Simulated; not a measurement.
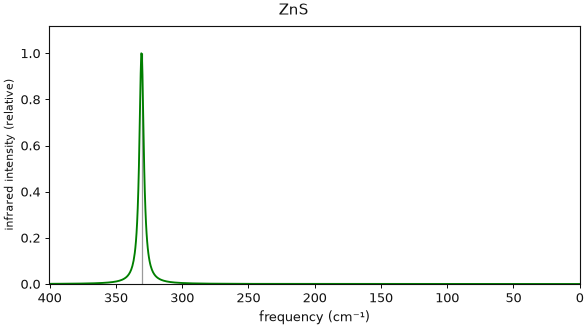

Infrared spectrum of the zone-centre phonons for ZnS, space group P6_3/mmc (No. 194) (cell built by us, not taken from a database). Lines are broadened by Lorentzians of 4 cm⁻¹ full width; the spectrum is scaled to its strongest line. These are zero-field (TO) frequencies; inactive modes don't show. Modes with imaginary frequency are left out of the spectrum.

Two modes are imaginary, the softest at 191.1i cm⁻¹, so the structure is dynamically unstable. The strongest infrared line is at 330.6 cm⁻¹, the only infrared-active level among the modes of real frequency.

How it was computed, with an electronic-structure code: perturbation theory at the zone centre of a relaxed insulator, optical modes (intensities summed over a level), dielectric tensors and Born charges, a negative frequency is imaginary, spin-unpolarised plane waves. Level: PBEsol.

periodic directions 3; potentials PAW; wave cutoff 420 eV; k mesh 6×6×4.

Starting cell:
```cif
data_structure
_symmetry_space_group_name_H-M 'P 1'
_symmetry_Int_Tables_number 1
_cell_length_a 3.9462
_cell_length_b 3.9462
_cell_length_c 5.6785
_cell_angle_alpha 90.000
_cell_angle_beta 90.000
_cell_angle_gamma 120.000
_cell_volume 76.58
loop_
_atom_site_label
_atom_site_type_symbol
_atom_site_fract_x
_atom_site_fract_y
_atom_site_fract_z
_atom_site_occupancy
Zn1 Zn 0.33333 0.66667 0.25000 1
Zn2 Zn 0.66667 0.33333 0.75000 1
S1 S 0.66667 0.33333 0.25000 1
S2 S 0.33333 0.66667 0.75000 1
```

Keep in mind: response not fully shown to be converged on the k mesh.

Input of the run:
```
crystal:
  lattice:
    - [3.9461766579, 0.0, 0.0]
    - [-1.973088329, 3.4174892335, 0.0]
    - [0.0, 0.0, 5.6785156113]
  atoms:
    - { symbol: Zn, position: [0.3333333333, 0.6666666667, 0.25] }
    - { symbol: Zn, position: [0.6666666667, 0.3333333333, 0.75] }
    - { symbol: S, position: [0.6666666667, 0.3333333333, 0.25] }
    - { symbol: S, position: [0.3333333333, 0.6666666667, 0.75] }
kpoints:
  mp_grid: { grid: [6, 6, 4] }
hamiltonian:
  xc: pbesol
scf:
  occupations: { method: fixed }
phonons:
  method: dfpt
  dielectric: true
  qpoints: [[0, 0, 0]]
  rigid_motions: translations
```

Run as:
```bash
dft run input.yaml --threads 2 --pin off --max-ram 2211MiB --backend cpu --events-out ev --progress --plain --runs-dir out
```

Cost: the PBEsol phonon run behind this took 2.3 min on 2 threads of Intel Xeon at 2.5 GHz (Skylake/Cascade Lake), with a peak memory of 0.73 GiB. The host was shared, and the program was a development build.
